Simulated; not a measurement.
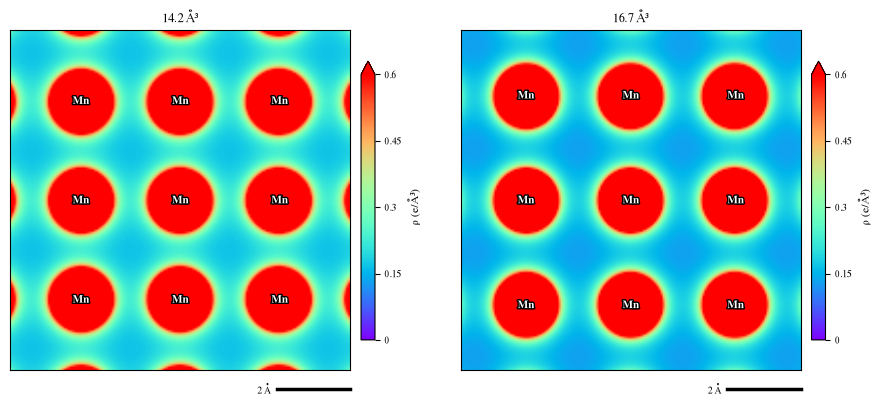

Mn. The valence pseudo-density of cells scaled evenly to different volumes (given per atom above each panel), on the (110) plane of each (indices in the axes of the cell below), at one length scale and on one colour scale.

A generated structure, not necessarily the stable one; spin-polarised.

The calculation used an electronic-structure code, DFT, r2SCAN, plane waves (500 eV) with PAW, scalar-relativistic.

In a PAW calculation such maps are meaningful between the atoms, not at the nuclei.

The largest cell:

```
Mn
1.0
     0.00000    2.03008    2.03008
     2.03008    0.00000    2.03008
     2.03008    2.03008    0.00000
Mn
1
Direct
  0.00000 0.00000 0.00000
```

| volume (Å³/atom) | Mn–Mn contact in the plane (Å) | ρ at its midpoint (e/Å³) | pressure (GPa) | largest moment (μB) | 
| --- | --- | --- | --- | --- |
| 14.25 | 2.722 | 0.232 | 7.0 | 3.65 | 
| 16.11 | 2.835 | ? | ? | ? | 
| 16.73 | 2.871 | 0.185 | −5.1 | 3.93 | 

Estimate the missing row, and compare with the calculation.

Over the known rows ln ρ falls by 1.52 per Å of Mn–Mn distance (the line through the two), which gives 0.195 e/Å³ at 2.835 Å; the calculation gives 0.195 e/Å³. For the pressure, a straight line in volume between the neighbouring rows gives −2.1 GPa; the calculation gives −2.4, lower because pressure rises ever faster on compression. For the largest moment, a straight line in volume between the neighbouring rows gives 3.86 μB; the calculation gives 3.89.

Cost: 3 timed runs behind this (r2SCAN equation of state) needed 22 to 26 s of wall time each, on one thread of Intel Xeon Platinum 8259CL (Skylake/Cascade Lake). Launch command: `dft run input.yaml --threads 1 --pin off --max-ram 3584MiB --backend cpu --events-out ev --progress --plain --runs-dir out`. The hosts were shared with other jobs. The program was a development build.
